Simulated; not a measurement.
# Calculations on ThN

### Relaxation

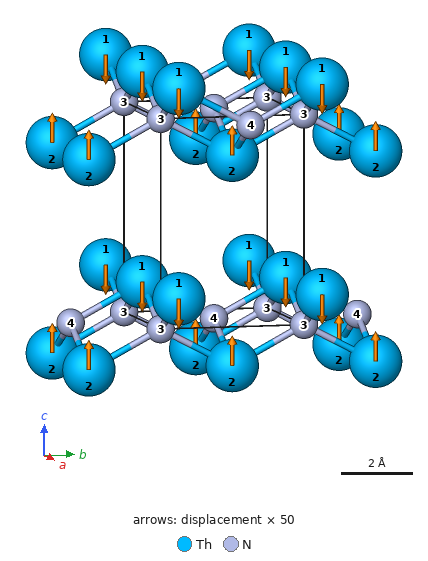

This is a relaxation of crystalline ThN (built on the PbO type). The starting structure is drawn; orange arrows show the displacements (the part carried along by the change of the cell is left out), 50 times their true length.

The picture is a ball-and-stick view of the cell of the calculation, seen slightly off an axis.

Case: volume × 1.020.

The calculation used an electronic-structure code, DFT PBE, scalar-relativistic, plane waves, PAW. (plane-wave cutoff 420 eV; k-point mesh 8 × 8 × 6; occupations gaussian; smearing width 0.05 eV; no spin polarisation; cell relaxed at fixed volume; force threshold 0.01 eV/Å; at most 40 steps)

> Describe the change and its energy.

The energy falls by 8.0 meV per cell of the calculation in 2 accepted moves (4 points after the start). The largest force component goes from 0.39 to 0.0048 eV/Å. The pressure goes from −2.08 to −0.87 GPa. The line search rejected the trial step at point 1 of the run, counted from 0. At 1 point the geometry stayed and the basis and grid were re-selected for the new cell (energy shift of 0.1 meV per cell of the calculation at most each time). The largest moves relative to the cell, 0.017 Å, are those of Th1 and Th2. Th2 goes along +c. N stays in place. The drawn cell changes at constant volume: a = b 4.189 → 4.177 Å (−0.3 %), c 5.997 → 6.031 Å (+0.6 %). Some distances before and after: Th1–N3 2.367 → 2.357 Å. The space group stays P4/nmm (No. 129). The run took 30 s on 2 threads of Arm Neoverse V1, with other jobs on the host, peak memory 0.45 GiB.

### Relaxation

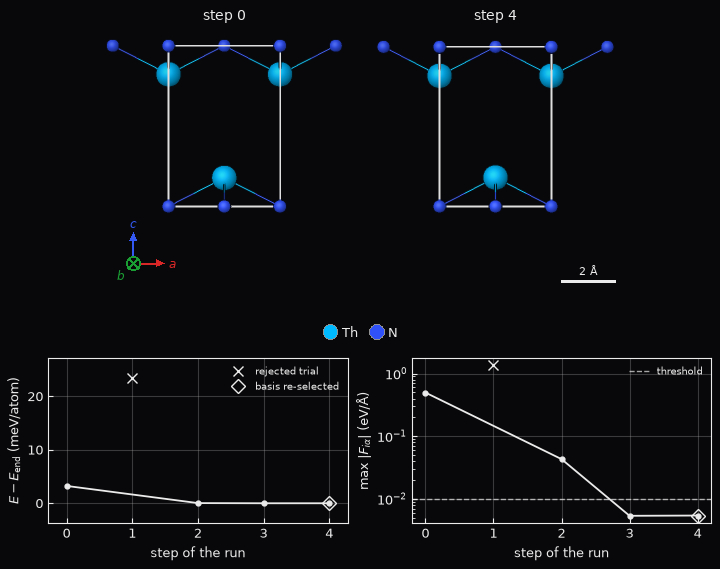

First and last geometry of a relaxation of crystalline ThN (built on the PbO type) (coarse preliminary run), with the history of the run. The picture is a polyhedral view of the cell of the calculation, seen along the b axis.

Case: volume 26.089 Å^3/atom.

Method: DFT PBE, scalar-relativistic, plane waves, PAW.

Input file:
```yaml
crystal:
  lattice:
    - [4.1682689017, 0.0, 0.0]
    - [0.0, 4.1682689017, 0.0]
    - [0.0, 0.0, 6.0062771618]
  atoms:
    - { symbol: Th, position: [0.5, 0.0, 0.1777380582] }
    - { symbol: Th, position: [0.0, 0.5, 0.8222619418] }
    - { symbol: "N", position: [0.0, 0.0, 0.0] }
    - { symbol: "N", position: [0.5, 0.5, 0.0] }
basis:
  ecutwfc: 420
  ecutrho_ratio: 4
kpoints:
  mp_grid: { grid: [4, 4, 4] }
hamiltonian:
  xc: pbe
scf:
  occupations: { method: gaussian, width: 0.05 }
output:
  forces: true
  stress: true
  eigenvalues: true
relax:
  f_tol: 0.01
  max_steps: 40
  cell: { stress_tol: 0.1, fix: [volume] }
```

Launched with:
```bash
dft run input.yaml --threads 2 --pin off --max-ram 3072MiB --backend cpu --events-out ev --progress --plain --runs-dir out
```

Q: Read the history and describe the run.

A: It converged. The largest moves relative to the cell, 0.022 Å, are those of Th1 and Th2. Th2 goes along −c. N stays in place. The drawn cell changes at constant volume: a = b 4.168 → 4.183 Å (+0.4 %), c 6.006 → 5.964 Å (−0.7 %). Near-neighbour distances that change, for instance: Th1–N3 2.342 → 2.355 Å. The space group stays P4/nmm (No. 129). Over 2 accepted moves (4 points after the start) the energy falls by 3.2 meV per atom. The largest force component goes from 0.5 to 0.0054 eV/Å. Pressure: 1.19 GPa at the start and −0.43 GPa at the end. The line search rejected the trial step at point 1 of the run, counted from 0. At 1 point the geometry stayed and the basis and grid were re-selected for the new cell (energy shift of less than 0.05 meV per atom at most each time).

```json
{"step": "0", "E − E(0), meV/atom": "0.00", "largest force component, eV/Å": "0.4977", "pressure, GPa": "1.19", "note": ""}
{"step": "1", "E − E(0), meV/atom": "20.22", "largest force component, eV/Å": "1.3564", "pressure, GPa": "-4.34", "note": "rejected"}
{"step": "2", "E − E(0), meV/atom": "-3.21", "largest force component, eV/Å": "0.0431", "pressure, GPa": "-0.52", "note": ""}
{"step": "3", "E − E(0), meV/atom": "-3.24", "largest force component, eV/Å": "0.0054", "pressure, GPa": "-0.43", "note": ""}
{"step": "4", "E − E(0), meV/atom": "-3.24", "largest force component, eV/Å": "0.0054", "pressure, GPa": "-0.43", "note": "same geometry, new basis"}
```

Limits of the set-up: the k-point mesh may be coarse for a cell with partly filled bands.

### A change

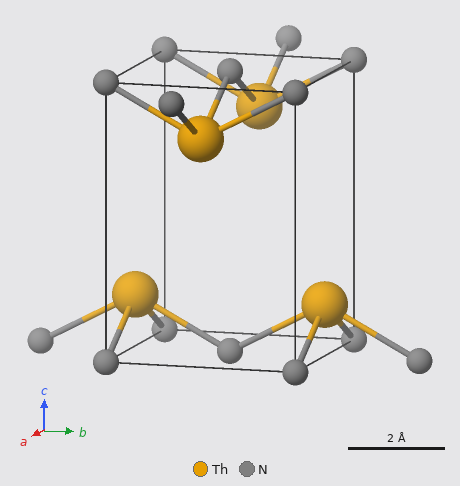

The starting point is a crystal of ThN (built on the PbO type). A ball-and-stick model of the cell of the calculation, seen slightly off an axis.

All numbers below come from DFT PBE, scalar-relativistic, plane waves, PAW. Settings: plane-wave cutoff 420 eV; k-point mesh 8 × 8 × 6; occupations gaussian; smearing width 0.05 eV; no spin polarisation.

Change: The cell is strained by +0.5 % along [1 1 0], −0.1 % along c, −0.5 % along [1 −1 0] (volume −0.2 %), the atoms keeping their fractional coordinates. No relaxation follows.

The input:
```yaml
crystal:
  lattice:
    - [4.1615358226, 0.0208076791, 0.0]
    - [0.0208076791, 4.1615358226, 0.0]
    - [0.0, 0.0, 5.9580050125]
  atoms:
    - { symbol: Th, position: [0.5, 0.0, 0.1839852971] }
    - { symbol: Th, position: [0.0, 0.5, 0.8160147029] }
    - { symbol: "N", position: [0.0, 0.0, 0.0] }
    - { symbol: "N", position: [0.5, 0.5, 0.0] }
basis:
  ecutwfc: 420
  ecutrho_ratio: 4
kpoints:
  mp_grid: { grid: [8, 8, 6] }
hamiltonian:
  xc: pbe
scf:
  occupations: { method: gaussian, width: 0.05 }
output:
  forces: true
  stress: true
  eigenvalues: true
```

Run as
```bash
dft run input.yaml --threads 2 --pin off --max-ram 3072MiB --backend cpu --events-out ev --progress --plain --runs-dir out
```

What does the calculation give for the changed structure?

The space group (tolerance 0.01 Å) goes from P4/nmm (No. 129) to Cmme (No. 67). The energy changes by less than 1 meV per atom. Pressure: −0.1 GPa before, 0.0 GPa after. The principal stresses (compression positive) are 0.8 GPa along [1 −1 0], −0.8 GPa along [1 1 0], none along the third axis. The forces stay under 0.01 eV/Å.
